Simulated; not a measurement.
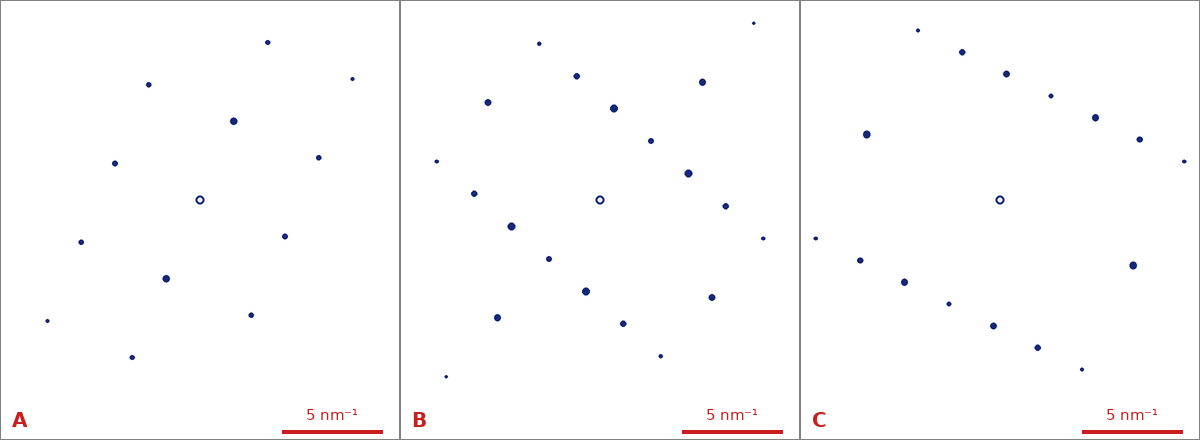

Kinematic zone-axis patterns, calculated for 200 keV electrons with B = 0.5 Å².

All three come from Mo, space group P6/mmm (No. 191), a = 4.67 Å, c = 2.56 Å (hexagonal axes). Structure: coordinates from a relaxation with DFT, PBE, plane waves (420 eV) with PAW, scalar-relativistic; the starting structure was generated, so it need not be a known form of this composition.

Assign the zone axes [100], [102], [212] to A, B and C.

A is [212]: rectangular net of -1 2 0 at d = 2.33 Å and -1 0 1 at d = 2.16 Å, at 90.0°. B is [100]: rectangular net of 0 1 0 (itself too weak to see) at d = 4.04 Å and 0 0 1 at d = 2.56 Å, at 90.0°. C is [102]: rectangular net of 0 -1 0 (itself too weak to see) at d = 4.04 Å and -2 1 1 at d = 1.73 Å, at 90.0°.

Time and hardware: the PBE relaxation behind this (3 atoms in its input) took 28 s (wall time) on one thread (processor not recorded). The program was a development build.
